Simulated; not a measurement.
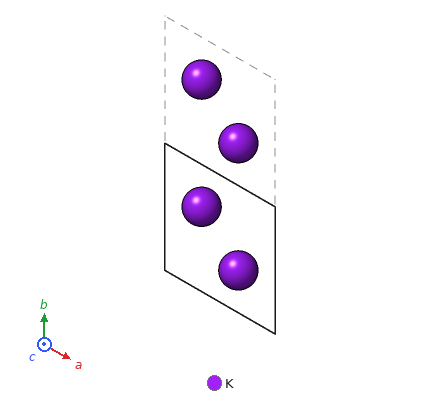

K (P6_3/mmc, No. 194): the input geometry of a calculation; the starting structure was generated, so it need not be a known form of this composition.

```cif
data_structure
_symmetry_space_group_name_H-M 'P6_3/mmc'
_symmetry_Int_Tables_number 194
_cell_length_a 4.7168
_cell_length_b 4.7168
_cell_length_c 7.6905
_cell_angle_alpha 90.000
_cell_angle_beta 90.000
_cell_angle_gamma 120.000
_cell_volume 148.18
loop_
_atom_site_label
_atom_site_type_symbol
_atom_site_symmetry_multiplicity
_atom_site_Wyckoff_symbol
_atom_site_fract_x
_atom_site_fract_y
_atom_site_fract_z
_atom_site_occupancy
K1 K 2 c 0.33333 0.66667 0.25000 1
```

What will a HAADF-like image along [001] show? Simulation: incoherent imaging, intensity Z^1.8 per atom, probe width 1.30 Å, thin sample. The probe carries 15 % of its weight in a tail 2.5 times as wide. Shot noise and a slight drift were added.

Answer. The columns repeat on a hexagonal net with a repeat of 4.72 Å (plane group p6mm). All columns are alike (K). The shortest distance between visible columns is 2.72 Å in projection. Along the beam the structure repeats every 7.69 Å (by the cell; the image doesn't show it).

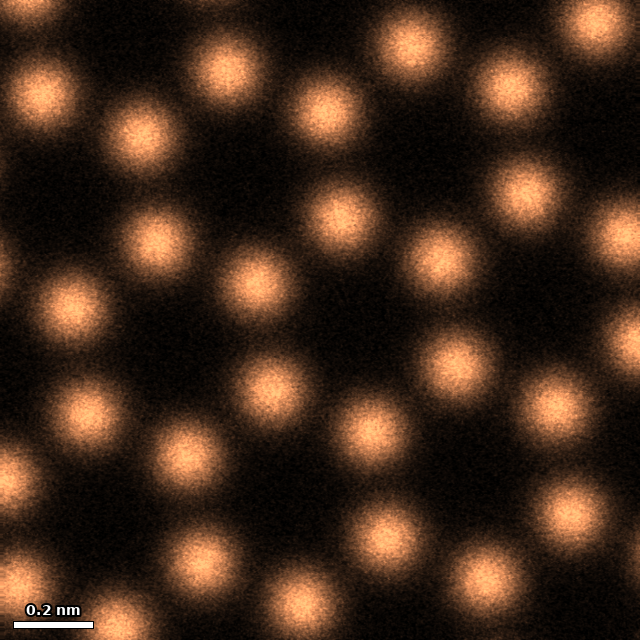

The simulated image.

Cost: the calculation behind this (2 atoms in its input) took 15 s of wall time on one thread (processor not recorded). The program was a development build.
